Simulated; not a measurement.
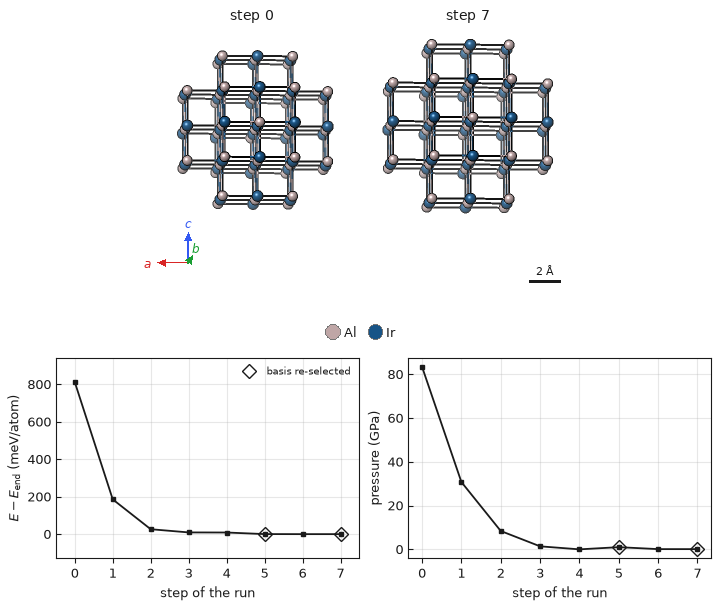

First and last geometry of a relaxation of a crystal of AlIr (a generated structure, set up in Fm-3m) (coarse preliminary run), with the history of the run. The picture is a ball-and-stick view of the conventional cell (4 times the calculation's cell), seen from a free direction. Lengths and directions refer to the drawn axes.

The calculation used DFT PBE, scalar-relativistic, plane waves, PAW.

Input
```yaml
crystal:
  lattice:
    - [0.0, 2.2942913, 2.2942913]
    - [2.2942913, 0.0, 2.2942913]
    - [2.2942913, 2.2942913, 0.0]
  atoms:
    - { symbol: Al, position: [0.5, 0.5, 0.5] }
    - { symbol: Ir, position: [0.0, 0.0, 0.0] }
basis:
  ecutwfc: 420
kpoints:
  mp_grid: { grid: [6, 6, 6] }
hamiltonian:
  xc: pbe
scf:
  occupations: { method: gaussian, width: 0.1 }
  lower_state_search: "off"
output:
  forces: true
  stress: true
  eigenvalues: true
relax:
  adjacent_minimum: "off"
  f_tol: 0.04
  max_steps: 70
  cell: { stress_tol: 0.4 }
```

Launched with:
```bash
dft run input.yaml --threads 1 --pin off --max-ram 2560MiB --backend cpu --events-out ev --progress --plain --runs-dir out
```

### What do the curves and the structures tell?

It converged. The atoms keep their places relative to the cell (all moves are under 0.005 Å). The drawn cell changes as follows: a = b = c 4.589 → 5.050 Å (+10.1 %); the volume changes by +33.3 %. Some distances before and after: Al1–Ir2 2.294 → 2.525 Å. The space group stays Fm-3m (No. 225). The energy falls by 812 meV per atom in 5 accepted moves (7 points after the start). All forces vanish by symmetry, so only the cell relaxes. The pressure goes from 83.38 to 0.09 GPa. The SCF was repeated twice at an unchanged geometry on a basis and grid sized afresh for the cell, which shifted the energy by 8.4 meV per atom at most.

| step | E − E(0), meV/atom | pressure, GPa | volume, Å³/atom | note |
| --- | --- | --- | --- | --- |
| 0 | 0.00 | 83.38 | 12.077 |  |
| 1 | -626.29 | 30.74 | 13.930 |  |
| 2 | -785.62 | 8.38 | 15.298 |  |
| 3 | -802.74 | 1.36 | 15.881 |  |
| 4 | -803.22 | -0.01 | 16.009 |  |
| 5 | -811.63 | 0.98 | 16.009 | same geometry, new basis |
| 6 | -811.90 | 0.09 | 16.100 |  |
| 7 | -811.92 | 0.09 | 16.100 | same geometry, new basis |

The PBE cell relaxation behind this (2 atoms in its input) took 19 s on one thread of Intel Xeon at 2.5 GHz (Skylake/Cascade Lake), with a peak memory of 0.31 GiB. The host was shared, and the program was a development build.
